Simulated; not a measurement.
**What a change does: single-point calculation on C**

System: C (Fm-3m, 1 atom in the cell).
Method of run A: DFT, BLYP, plane waves (420 eV) with PAW, scalar-relativistic, no spin polarisation.

Text and figures count atoms from 1; the logs count them from 0 in places.

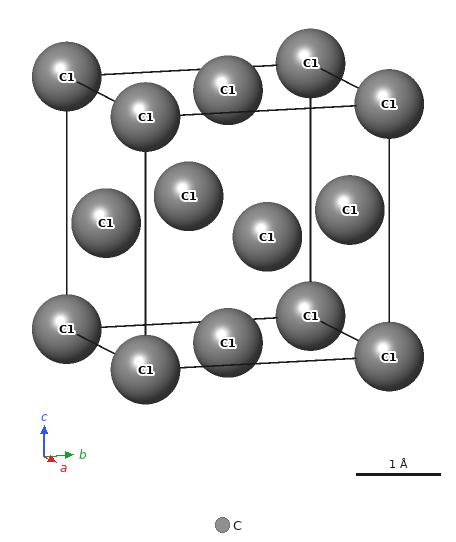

The structure (ball-and-stick view of the cell 4 times as large as that of the calculation, set on its symmetry axes, seen slightly off an axis; atoms are numbered from 1 in the order of the input).

**Input, run A**
```yaml
crystal:
  lattice:
    - [0.0, 1.5351591375, 1.5351591375]
    - [1.5351591375, 0.0, 1.5351591375]
    - [1.5351591375, 1.5351591375, 0.0]
  atoms:
    - { symbol: C, position: [0.0, 0.0, 0.0] }
hamiltonian:
  xc: blyp
  pseudopotentials:
    kind: paw
    paw:
      C: "pseudopotentials/C.paw"
basis:
  ecutwfc: 420
  fft_grid_basis: typed
kpoints:
  mp_grid: { grid: [19, 19, 19], shift: [0, 0, 0] }
magnetization:
  spin_polarized: false
scf:
  occupations: { method: fermi_dirac, width: 0.1 }
  lower_state_search: "off"
output:
  stress: true
  write_density: true
  write_potential: true
  elf: true
  volumetric_format: npy
```

Hardware: 2 threads of Arm Neoverse V2, 24 GiB of memory available, shared host.

**Output, shortened to warnings, some set-up lines, iterations and results (run A)**
```
Basis set: ecut = 420 eV, 137 PW (Γ), exchange–correlation on 30×30×30 points (8 copies of the dense FFT grid, shifted against one another)
Symmetry: 48 space group operations
k-points: 220 of 6859
Initial density: superposition of atomic densities (neutral atoms: chi_scale 0, normalization atom), corrected by the library's trained network
[...]
SCF iter   1: F=—  HF=-246.993438 eV  |F-HF|=—  |Δ(HF+E_count)|=         —  Δρ=2.03e-2  dr2=1.95e-2  ethr=1.77e-3  ⟨swp⟩=4.9  Hψ=10177  notcnv=0
SCF iter   2: F=—  HF=-246.986567 eV  |F-HF|=—  |Δ(HF+E_count)|=   6.87e-3  Δρ=6.46e-3  dr2=2.01e-3  ethr=4.86e-4  ⟨swp⟩=1.9  Hψ=3506  notcnv=0  defer=2
SCF iter   3: F=—  HF=-246.985847 eV  |F-HF|=—  |Δ(HF+E_count)|=   7.20e-4  Δρ=5.46e-4  dr2=1.15e-5  ethr=5.02e-5  ⟨swp⟩=2.0  Hψ=1714  notcnv=0  defer=2
SCF iter   4: F=—  HF=-246.985850 eV  |F-HF|=—  |Δ(HF+E_count)|=   3.18e-6  Δρ=1.83e-4  dr2=1.51e-6  ethr=2.87e-7  ⟨swp⟩=2.2  Hψ=1710  notcnv=0  defer=2
SCF iter   5: F=-246.985850 eV  HF=-246.985850 eV  |F-HF|=2.45e-8  |Δ(HF+E_count)|=   6.38e-7  Δρ=3.15e-5  dr2=4.47e-8  ethr=3.77e-8  ⟨swp⟩=2.0  Hψ=1706  notcnv=0  defer=2
SCF iter   6: F=-246.985850 eV  HF=-246.985850 eV  |F-HF|=9.44e-11  |Δ(HF+E_count)|=   1.87e-8  Δρ=1.98e-6  dr2=1.75e-10  ethr=1.12e-9  ⟨swp⟩=4.5  Hψ=5675  notcnv=0
SCF 1 converged in 6 iterations: F = -246.985850 eV  dr2 = 1.75e-10
SCF converged after 6 iterations
Free energy (F): -246.985850 eV
Harris-Foulkes:  -246.985850 eV  (|F-HF|=9.44e-11)
Internal energy: -246.975356 eV  (E = F + TS)
E sigma→0 (E₀):  -246.980603 eV
Entropy (-TS):   -0.010494 eV (-10.494 meV/atom)
Fermi energy:    10.899365 eV
--- Per-component energies (eV) ---
  E_band       = 15.165118
  E_kinetic    = 78.647901
  E_local      = -45.282291  (includes V_loc(G=0)·N_el)
  E_nonlocal   = 29.964454
  E_hartree    = 6.041514
  E_xc         = -45.344114
  E_vxc        = -55.832206  (∫ρ·V_xc dr)
  E_paw        = -98.982209  (= ΣΔE_a)
  E_vpaw       = -4.415824  (= ΣTr[D̂ρ^β])
  E_aug_tail   = 0.000001  (compensation charges beyond the density's cutoff)
  E_ewald      = -172.022266
  E_core_change = 0.001654  (= ΣΔE_core)
  E_smearing   = -0.010494  (= −TS)
  E_closure    = 0.000000  (closes the sum)
  Σ components = -246.985850   (vs F -246.985850, Δ=0.00e0)
--- Stress (GPa, compression-positive) ---
       18.723196      -0.000000       0.000000
        0.000000      18.723196       0.000000
        0.000000      -0.000000      18.723196
  P = ⅓ Tr σ = 18.7232 GPa (187.232 kbar)
```

For run B the input was changed thus:
```diff
-    - [0.0, 1.5351591375, 1.5351591375]
-    - [1.5351591375, 0.0, 1.5351591375]
-    - [1.5351591375, 1.5351591375, 0.0]
+    - [0.0, 1.6436162626, 1.6436162626]
+    - [1.6436162626, 0.0, 1.6436162626]
+    - [1.6436162626, 1.6436162626, 0.0]
```

Predict how the results change.

With the same functional and potentials, run B lies 34.5 meV per atom lower. The pressure goes from 18.72 to −7.97 GPa. The volume per atom goes from 7.24 to 8.88 Å³. The number of SCF iterations is the same. The plane waves at Γ go from 137 to 169.

**Output, shortened to warnings, some set-up lines, iterations and results (run B)**
```
Basis set: ecut = 420 eV, 169 PW (Γ), exchange–correlation on 32×32×32 points (8 copies of the dense FFT grid, shifted against one another)
Symmetry: 48 space group operations
k-points: 220 of 6859
Initial density: superposition of atomic densities (neutral atoms: chi_scale 0, normalization atom), corrected by the library's trained network
[...]
SCF iter   1: F=—  HF=-247.029608 eV  |F-HF|=—  |Δ(HF+E_count)|=         —  Δρ=1.90e-2  dr2=2.34e-2  ethr=1.77e-3  ⟨swp⟩=5.0  Hψ=10068  notcnv=0
SCF iter   2: F=—  HF=-247.021074 eV  |F-HF|=—  |Δ(HF+E_count)|=   8.53e-3  Δρ=5.44e-3  dr2=2.01e-3  ethr=5.86e-4  ⟨swp⟩=2.0  Hψ=3622  notcnv=0  defer=11
SCF iter   3: F=—  HF=-247.020352 eV  |F-HF|=—  |Δ(HF+E_count)|=   7.22e-4  Δρ=4.87e-4  dr2=1.41e-5  ethr=5.03e-5  ⟨swp⟩=2.1  Hψ=1733  notcnv=0  defer=11
SCF iter   4: F=—  HF=-247.020360 eV  |F-HF|=—  |Δ(HF+E_count)|=   8.61e-6  Δρ=1.76e-4  dr2=1.91e-6  ethr=3.54e-7  ⟨swp⟩=2.1  Hψ=1720  notcnv=0  defer=11
SCF iter   5: F=-247.020360 eV  HF=-247.020360 eV  |F-HF|=2.82e-8  |Δ(HF+E_count)|=   8.22e-7  Δρ=2.83e-5  dr2=4.97e-8  ethr=4.78e-8  ⟨swp⟩=2.0  Hψ=1707  notcnv=0  defer=11
SCF iter   6: F=-247.020360 eV  HF=-247.020360 eV  |F-HF|=5.26e-11  |Δ(HF+E_count)|=   2.08e-8  Δρ=1.26e-6  dr2=9.65e-11  ethr=1.24e-9  ⟨swp⟩=4.5  Hψ=5828  notcnv=0
SCF 1 converged in 6 iterations: F = -247.020360 eV  dr2 = 9.65e-11
SCF converged after 6 iterations
Free energy (F): -247.020360 eV
Harris-Foulkes:  -247.020360 eV  (|F-HF|=5.26e-11)
Internal energy: -247.007425 eV  (E = F + TS)
E sigma→0 (E₀):  -247.013892 eV
Entropy (-TS):   -0.012935 eV (-12.935 meV/atom)
Fermi energy:    7.793281 eV
--- Per-component energies (eV) ---
  E_band       = 6.267393
  E_kinetic    = 74.697323
  E_local      = -56.007187  (includes V_loc(G=0)·N_el)
  E_nonlocal   = 29.886740
  E_hartree    = 8.011970
  E_xc         = -44.164867
  E_vxc        = -54.177828  (∫ρ·V_xc dr)
  E_paw        = -98.762007  (= ΣΔE_a)
  E_vpaw       = -4.155642  (= ΣTr[D̂ρ^β])
  E_aug_tail   = 0.000000  (compensation charges beyond the density's cutoff)
  E_ewald      = -160.671052
  E_core_change = 0.001654  (= ΣΔE_core)
  E_smearing   = -0.012935  (= −TS)
  E_closure    = 0.000000  (closes the sum)
  Σ components = -247.020360   (vs F -247.020360, Δ=0.00e0)
--- Stress (GPa, compression-positive) ---
       -7.972878       0.000000      -0.000000
        0.000000      -7.972878       0.000000
       -0.000000       0.000000      -7.972878
  P = ⅓ Tr σ = -7.9729 GPa (-79.729 kbar)
```

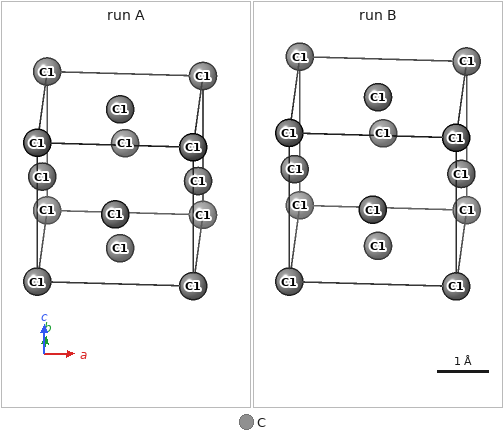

The two input geometries at one scale (ball-and-stick view of the cell 4 times as large as that of the calculation, set on its symmetry axes, seen at an oblique angle). No atom moves by more than 0.005 Å relative to the cell. The drawn cell changes as follows: a = b = c 3.070 → 3.287 Å (+7.1 %); the volume changes by +22.7 %.

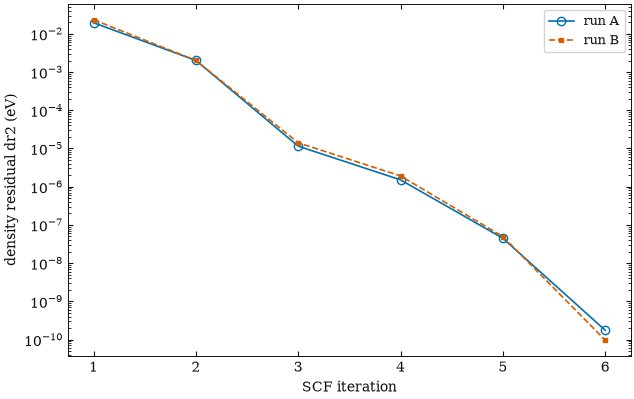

Convergence of the two runs: density residual dr2 against the SCF iteration. Run A takes 6 iterations in all, and run B takes 6.

**The two runs side by side**

| quantity | run A | run B |
| --- | --- | --- |
| outcome | converged | converged |
| free energy per atom (eV) | −246.9858 | −247.0204 |
| energy per atom, smearing taken to zero (eV) | −246.9806 | −247.0139 |
| pressure (GPa) | 18.72 | −7.97 |
| volume per atom (Å³) | 7.24 | 8.88 |
| SCF iterations | 6 | 6 |
| irreducible k-points | 220 | 220 |
| plane waves at Γ | 137 | 169 |
| wall time (shared host) | 0.65 s | 0.74 s |

For run A: The cell is under a pressure of 18.7 GPa at this level, so it is not at its volume of zero pressure. For run B: The cell is under a tension of 8.0 GPa at this level, so it is not at its volume of zero pressure.
